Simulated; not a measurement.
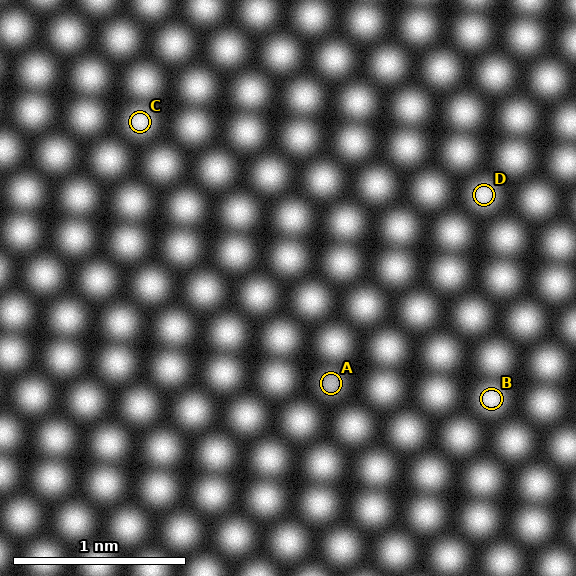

HAADF-like image of Cs (P6/mmm, No. 191) along [102]. The image is simulated as a sum over atoms of Z^1.7, blurred by a 1.30 Å probe (no channelling). The probe carries 25 % of its weight in a tail 2.5 times as wide. The display is stretched by a gamma of 0.65; percentages refer to the linear signal. Shot noise was added.

The sample is 3 repeats (38.5 Å) thick. One point defect was put into the perfect crystal, without relaxing the atoms around it. Brightness is counted from the darkest point of the image. Host structure: the geometry relaxed with DFT, LDA (PW92), plane waves (420 eV) with PAW, scalar-relativistic; the starting structure was generated, so it need not be a known form of this composition.

**Which ringed column holds the defect, and does it scatter more or less than its equals?**

A; it scatters less. The column holds 3 atoms (Cs) through the sample, and one Cs atom is missing, so its peak drops to about 65 % of that of its equals.

The run behind this (3 atoms in its input) needed 12 s of wall time on 2 threads of Intel Xeon Platinum 8559C (Emerald Rapids). The command was `dft run input.yaml --threads 2 --pin off --max-ram 5120MiB --backend cpu --events-out ev --progress --plain --runs-dir out`. The host was shared with other jobs. The program was a development build.
